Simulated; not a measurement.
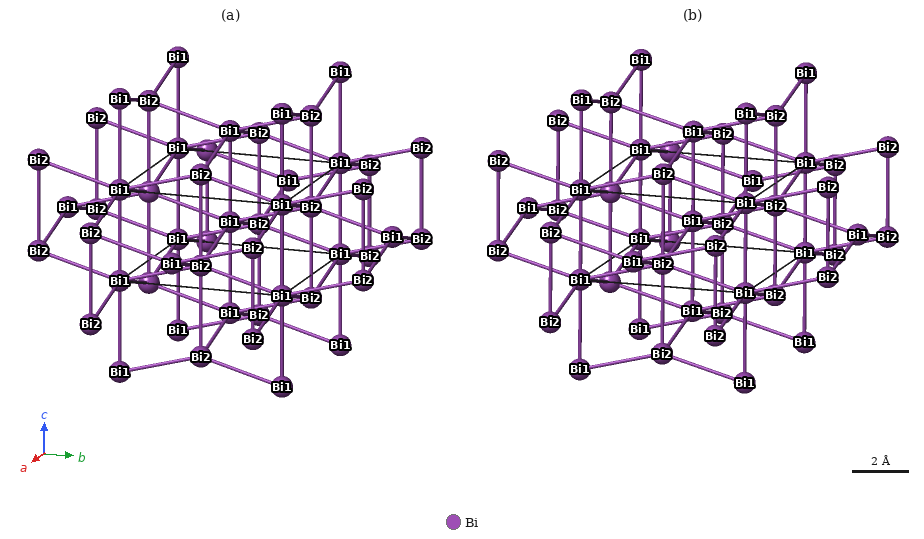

The structure of a crystal of Bi (a generated structure, set up in I4_1/amd) before (left) and after (right) a relaxation, at one scale.

A ball-and-stick model of the conventional cell (2 times the calculation's cell), seen slightly off an axis. Lengths and directions refer to the drawn axes.

Phase: beta-Sn type.

Method: DFT, PBE, plane waves (420 eV) with PAW, scalar-relativistic. Set-up: plane-wave cutoff 420 eV; k-point mesh 11 × 11 × 7; occupations fermi dirac; smearing width 0.1 eV; no spin polarisation; cell and atoms relaxed; force threshold 0.01 eV/Å; at most 60 steps.

**What changed between the two?**

The energy falls by 9.5 meV per cell of the calculation in 5 accepted moves (7 points after the start). Largest force component: 0.002 eV/Å at the start, 0.00027 eV/Å at the end. Pressure: 0.94 GPa at the start and 0.00 GPa at the end. The line search rejected the trial step at point 4 of the run, counted from 0. At 1 point the geometry stayed and the basis and grid were re-selected for the new cell (energy shift of 0.2 meV per cell of the calculation at most each time). No atom moves by more than 0.005 Å relative to the cell. The volume changes by +1.8 %, with a = b 6.257 → 6.347 Å (+1.4 %), c 3.416 → 3.380 Å (−1.1 %), α 90.0° → 88.9°, β 90.0° → 88.9°, γ 90.0° → 90.4°. Some distances before and after: Bi1–Bi2 3.243 → 3.298 Å, Bi1–Bi1 3.416 → 3.380 Å, Bi1–Bi2 (another image) 3.243 → 3.270 Å. The space group (tolerance 0.01 Å) goes from I4_1/amd (No. 141) to C2/c (No. 15). Cost: 2.6 min on 1 thread of Intel(R) Xeon(R) Platinum 8259CL CPU @ 2.50GHz (Skylake/Cascade Lake), on a shared host, peak memory 0.74 GiB.
